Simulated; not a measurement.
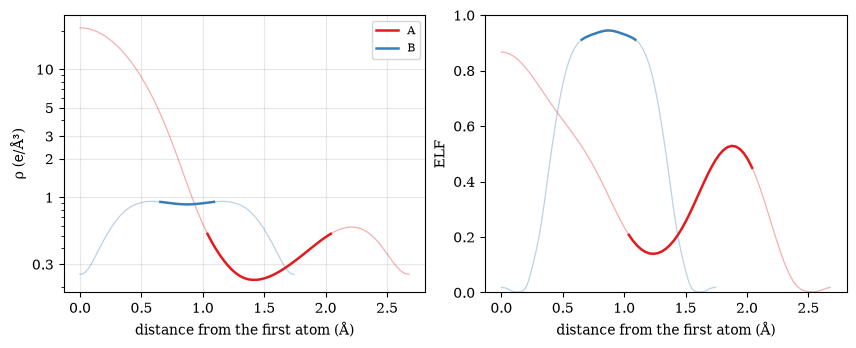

AgB2. Valence electron density and electron localisation function along straight lines between neighbouring atoms. Thin, pale parts lie inside the atomic spheres.

Space group P6/mmm; a structure generated by program, which may or may not match a known phase; computed without spin polarisation.

These are results of DFT PBE, scalar-relativistic, plane waves, PAW, not measurements.

The density is the valence pseudo-density of a PAW calculation; it isn't the true density close to the nuclei.

> Which curve belongs to which contact (Ag–B and B–B)? The first atom named is at distance zero.

Curve A: Ag–B (2.68 Å): the density is about 0.23 e/Å³ at the midpoint; the ELF peaks at about 0.55 in the valence shell of B, 0.8 Å from its nucleus, and drops to about 0.15 between the two atoms; no shared electron pair shows on this line. Curve B: B–B (1.74 Å): ρ is about 0.88 e/Å³ halfway; the ELF peaks at about 0.95 between the atoms.

The PBE cell relaxation behind this (3 atoms in its input) took 27 s of wall time on one thread of Arm Neoverse V2, with a peak memory of 0.41 GiB. The host was shared with other jobs. The program was a development build.
